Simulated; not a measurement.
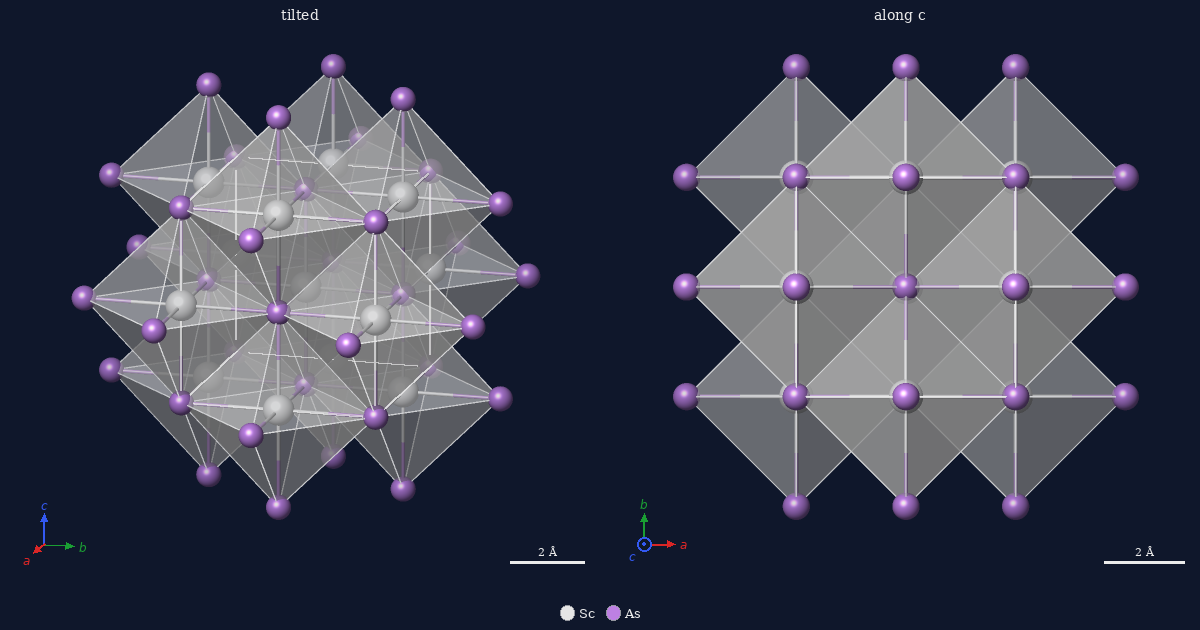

A polyhedral rendering, viewed slightly off an axis and along the c axis. Lines trace the edges of the conventional unit cell. Some neighbours outside the box are added.

ScAs, rock salt (NaCl type), space group Fm-3m (No. 225), a = 5.484 Å, b = 5.484 Å, c = 5.484 Å, α = 90.00°, β = 90.00°, γ = 90.00°. It derives from a structure type known for this compound. Earlier steps of the study may have refined or changed the cell and positions. An electronic-structure calculation with the program was run on it.

This one geometry was computed with an electronic-structure code (DFT, plane waves, PAW) at five levels of theory: LDA, r2SCAN, PBE, PBEsol and PBE with spin-orbit coupling.

Question: Which level gives the highest pressure at this volume, and what does that say about its equilibrium volume?

Answer: Highest: r2SCAN (-0.4 GPa), PBE (0.0 GPa) and PBE with spin-orbit coupling (0.0 GPa), which points to the largest equilibrium volume. Lowest, with the smallest volume: LDA (-6.2 GPa). Levels within 0.5 GPa of each other can't be told apart.

Question: How does the band gap change with the level of theory?

Answer: All levels give a metal.

Question: Collect the results in a table.

Answer:
| level | cutoff (eV) | k-mesh of the run's cell | gap (eV) | pressure (GPa) |
| --- | --- | --- | --- | --- |
| LDA | 420 | 10×10×10 | metal | -6.2 |
| r2SCAN | 500 | 10×10×10 | metal | -0.4 |
| PBE | 420 | 10×10×10 | metal | 0.0 |
| PBEsol | 420 | 10×10×10 | metal | -3.5 |
| PBE with spin-orbit coupling | 420 | 10×10×10 | metal | 0.0 |

Gaps are taken on the k-mesh, the band path or extra points of each run.

Wall-clock times with 2 atoms in the input: PBEsol single point, 1.4 s; LDA single point, 1.5 s; r2SCAN single point, 3.5 s; PBE single point, 9.1 s; PBE single point with spin-orbit coupling, 9.5 s. They ran on 2 threads of Arm Neoverse V1. Launch command: `dft run input.yaml --threads 2 --pin off --max-ram 2662MiB --backend cpu --events-out ev --progress --plain --runs-dir out`. Each time covers all that its run computed. The hosts were shared, so the times are rough. The program was a development build.
